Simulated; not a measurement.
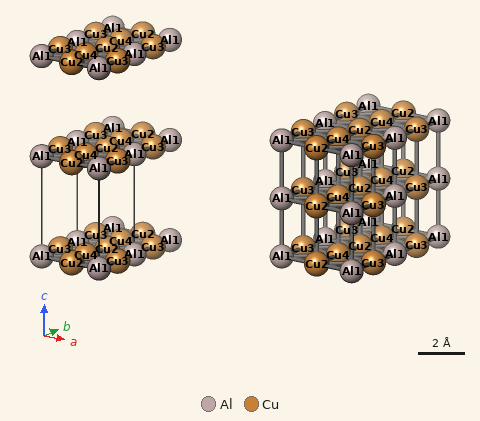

Two geometries of a crystal of AlCu3 (a generated structure, set up in P-62m) (coarse preliminary run), drawn at one scale. One is the start of a relaxation, the other its converged end. Style: ball-and-stick. Shown: the cell of the calculation, repeated 1 × 2 × 2 with one cell outlined, slightly off an axis.

Computed with DFT PBE, scalar-relativistic, plane waves, PAW. Settings: plane-wave cutoff 420 eV; k-point mesh 6 × 6 × 4; occupations gaussian; smearing width 0.1 eV; no spin polarisation; cell and atoms relaxed; force threshold 0.04 eV/Å; at most 70 steps.

**Which one is relaxed?**

The right one is the relaxed one. The largest moves relative to the cell, 0.13 Å, are those of Cu2, Cu3 and Cu4. Cu4 goes along [1 1 0]. Al stays in place. The drawn cell changes as follows: a = b 4.131 → 5.045 Å (+22.1 %), c 4.486 → 2.598 Å (−42.1 %); the volume changes by −13.6 %. Some distances before and after: Cu2–Cu2 4.486 → 2.598 Å, Al1–Al1 4.486 → 2.598 Å, Al1–Cu2 1.962 → 2.523 Å, Cu2–Cu3 2.073 → 2.523 Å. Bond angles that change, for instance: Cu2–Cu3–Cu4 110.0° → 120.0°, Cu2–Cu3–Cu4 130.0° → 120.0°, Cu2–Cu3–Cu2 170.0° → 180.0°. The space group (tolerance 0.01 Å) goes from P-62m (No. 189) to P6/mmm (No. 191). After 14 accepted moves (17 points after the start) the energy has fallen by 1974 meV per atom. Largest force component: 2.4 eV/Å at the start, 0.00029 eV/Å at the end. The pressure goes from 71.85 to −0.26 GPa. The line search rejected the trial step at point 12 of the run, counted from 0. At 2 points the geometry stayed and the basis and grid were re-selected for the new cell (energy shift of 52.8 meV per atom at most each time).

Cost: the PBE cell relaxation behind this (4 atoms in its input) needed 97 s of wall time on one thread of Intel Xeon Platinum 8259CL (Skylake/Cascade Lake), with a peak memory of 0.44 GiB. Launch command: `dft run input.yaml --threads 1 --pin off --max-ram 2560MiB --backend cpu --events-out ev --progress --plain --runs-dir out`. The host was shared, and the program was a development build.
